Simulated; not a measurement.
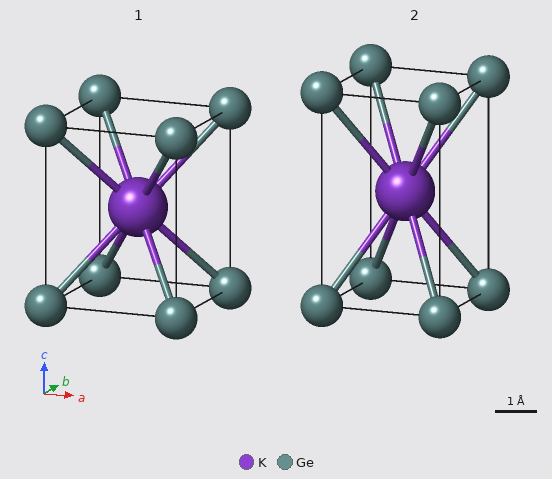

Two geometries of a crystal of KGe (built on the CuAu (L1_0)_123 type), drawn at one scale. One is the start of a relaxation, the other its converged end. The picture is a ball-and-stick view of the cell of the calculation, seen slightly off an axis.

All numbers below come from an electronic-structure code, DFT PBE, scalar-relativistic, plane waves, PAW. (plane-wave cutoff 420 eV; k-point mesh 16 × 16 × 12; occupations gaussian; smearing width 0.1 eV; no spin polarisation; cell and atoms relaxed; force threshold 0.01 eV/Å; at most 80 steps)

**Which geometry has the lower energy?**

Structure 2 is the relaxed one. Case: CuAu (L1_0) type (P4/mmm, No. 123). No atom moves by more than 0.005 Å relative to the cell. Cell: a = b 3.515 → 3.180 Å (−9.5 %), c 4.607 → 5.463 Å (+18.6 %). Volume −3.0 %. Some distances before and after: K–K 3.515 → 3.180 Å, Ge–K 3.389 → 3.538 Å. The space group stays P4/mmm (No. 123). After 8 accepted moves (12 points after the start) the energy has fallen by 0.182 eV per cell of the calculation. All forces vanish by symmetry, so only the cell relaxes. Pressure: 1.40 GPa at the start and 0.00 GPa at the end. The line search rejected the trial steps at points 5, 7 of the run, counted from 0. The SCF was repeated twice at an unchanged geometry on a basis and grid sized afresh for the cell, which shifted the energy by 7.3 meV per cell of the calculation at most.

Timing: the PBE cell relaxation behind this (2 atoms in its input) took 3.5 min on one thread of Arm Neoverse V1, with a peak memory of 0.52 GiB. The command was `dft run input.yaml --threads 1 --pin off --max-ram 2560MiB --backend cpu --events-out ev --progress --plain --runs-dir out`. The host was shared, and the program was a development build.
